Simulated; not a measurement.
InGaN2 (space group R3m, No. 160): the input geometry of an electronic-structure calculation (not necessarily at equilibrium); the starting structure was generated, so it need not be a known form of this composition.

```
CELL_PARAMETERS angstrom
3.35429 0.00000 0.00000
-1.67714 2.90490 0.00000
0.00000 0.00000 16.57059
ATOMIC_POSITIONS crystal
Ga 0.00000 0.00000 0.00103
In 0.33333 0.66667 0.16719
N 0.33333 0.66667 0.29825
N 0.00000 0.00000 0.11685
Ga 0.66667 0.33333 0.33437
In 0.00000 0.00000 0.50053
N 0.00000 0.00000 0.63159
N 0.66667 0.33333 0.45019
Ga 0.33333 0.66667 0.66770
In 0.66667 0.33333 0.83386
N 0.66667 0.33333 0.96492
N 0.33333 0.66667 0.78352
```

Describe the stacking along c, with columns A (0, 0), B (1/3, 2/3), C (2/3, 1/3) of the hexagonal mesh.

Ga(A) – N(A) – In(B) – N(B) – Ga(C) – N(C) – In(A) – N(A) – Ga(B) – N(B) – In(C) – N(C) (twelve layers in 16.57 Å).

N layers alone: ABCABC, the cubic close-packed type.

In: three tetrahedral sites; Ga: three tetrahedral sites in each hexagonal cell.

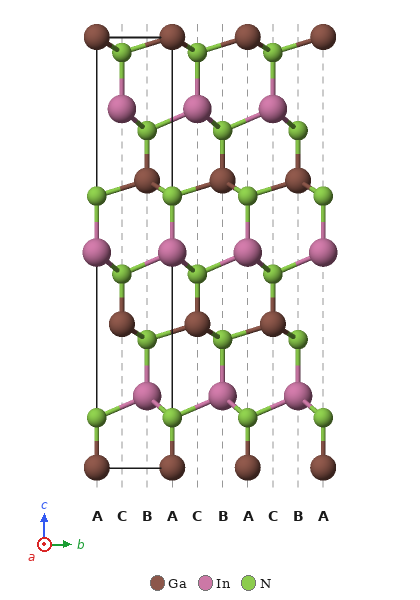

The picture looks along a close-packed row of the hexagonal mesh; c points upwards. The dashed lines mark the three columns A (0, 0), B (1/3, 2/3) and C (2/3, 1/3). The sequence starts with the first layer at or above the cell's origin.

Run time: the PBE single point behind this (4 atoms in its input) needed 2.9 s (wall time) on 4 threads of Arm Neoverse N1, with a peak memory of 0.39 GiB. The command was `dft run input.yaml --threads 4 --pin off --max-ram 3686MiB --backend cpu --events-out ev --progress --plain --runs-dir out`. The host was shared, and the program was a development build.
